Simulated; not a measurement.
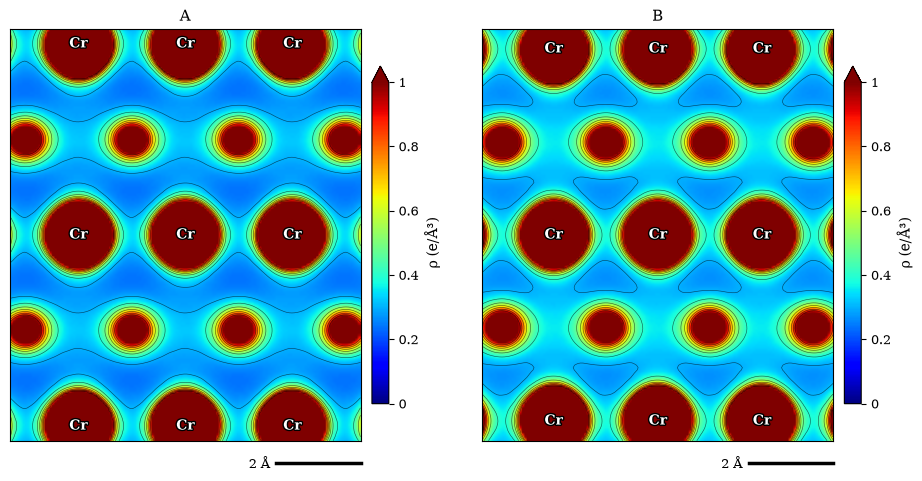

Cr. The valence pseudo-density of two cells that differ in size, on the (010) plane of each (indices in the axes of the calculation cell), at one length scale and on one colour scale: A has 12.6 Å³ an atom and B 11.6.

The calculation used DFT, revPBE, plane waves (420 eV) with PAW, scalar-relativistic.

Core electrons are frozen (PAW), and the valence fields are smoothed inside the atomic spheres.

The larger cell:

```yaml
crystal:
  lattice:
    - [2.53496, 0.00000, 0.00000]
    - [-1.26748, 2.19534, 0.00000]
    - [0.00000, 0.00000, 4.52770]
  atoms:
    - { symbol: Cr, position: [0.33333, 0.66667, 0.25000] }
    - { symbol: Cr, position: [0.66667, 0.33333, 0.75000] }
```

The smaller cell: a = 2.468 Å, b = 2.468 Å, c = 4.408 Å, α = 90.00°, β = 90.00°, γ = 120.00°.

Question: What changes from the larger cell to the smaller?

Answer: From the larger cell to the smaller, the shortest Cr–Cr contact goes from 2.53 to 2.47 Å, and the density at its midpoint from 0.34 to 0.38 e/Å³; the pressure goes from −8 to 10 GPa.

Of two timed runs behind this (revPBE equation of state; inputs of 2 atoms), the shorter needed 2.3 s of wall time and the longer 2.8 s, on 2 threads (processor not recorded). The program was a development build.
